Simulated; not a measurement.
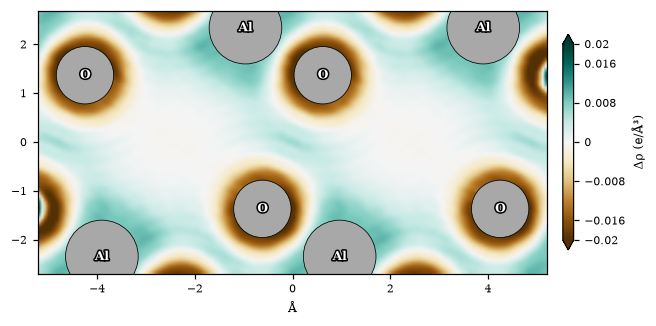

Al₂O₃. Difference of the valence pseudo-densities of two functionals at the same geometry, on the (11̄0) plane of the calculation cell: one of PBE and r2SCAN less the other.

Space group C2/c; a structure generated by program, which may or may not match a known phase.

Both computed with an electronic-structure code (plane waves, PAW), on the same k-point mesh. Grey discs cover the atomic cores.

```
Al O
1.0
     2.53266   -4.07251    0.00000
     2.53266    4.07251    0.00000
    -1.85256    0.00000    4.50064
Al O
4 6
Direct
  0.09173 0.90827 0.25000
  0.90827 0.09173 0.75000
  0.26845 0.73155 0.75000
  0.73155 0.26845 0.25000
  0.30316 0.11274 0.00732
  0.69684 0.88726 0.99268
  0.88726 0.69684 0.49268
  0.00000 0.50000 0.00000
  0.11274 0.30316 0.50732
  0.50000 0.00000 0.50000
```

**Which was subtracted from which, and what does the map show?**

It is PBE less r2SCAN. Against r2SCAN, PBE gives more density around Al (+0.005 e/Å³ on average at 1.0 Å from the nucleus), less density around O (−0.014 e/Å³ on average at 0.7 Å from the nucleus) and a change of −0.004 e/Å³ at the midpoint of Al–O.

Wall time of the runs with 10 atoms in the input: PBE cell relaxation, 8.1 s; r2SCAN single point, 53 s. They ran on 4 threads of Arm Neoverse V2. Launch command: `dft run input.yaml --threads 4 --pin off --max-ram 8192MiB --backend cpu --events-out ev --progress --plain --runs-dir out`. This isn't a like-for-like benchmark. The hosts were shared, and the program was a development build.
